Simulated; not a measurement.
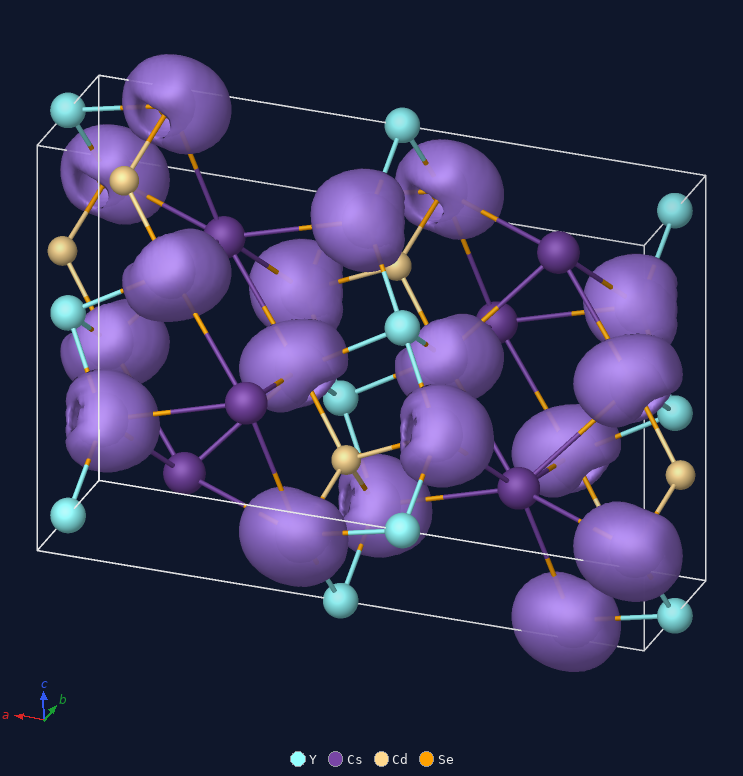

The picture shows: CsYCdSe₃. Isosurface of the electron localisation function at 0.75 (purple), seen at an oblique angle. Only the valence region is drawn (cores and ρ < 0.01 e/Å³ removed). Sticks mark near contacts.

Space group C2/m; built by placing these elements on a known structure type.

Method: DFT, PAW plane waves, r2SCAN.

In a PAW calculation such maps are meaningful between the atoms, not at the nuclei.

**Identify the bonds, lone pairs and shells in this picture.**

At this value the surface marks out twelve regions wrapped around Se (the valence shell of each), counted in one cell of 24 atoms. Any copies at cell faces, edges or corners count once. Profiles from the grid: Cd–Se (2.60 Å): the ELF is about 0.35 at the midpoint. Y–Se (2.91 Å): the ELF is about 0.40 at the midpoint; a largely ionic contact.

The run behind this (12 atoms in its input) needed 22 min of wall time on 2 threads of Arm Neoverse N1, with a peak memory of 1.8 GiB. The host was shared with other jobs. The program was a development build.
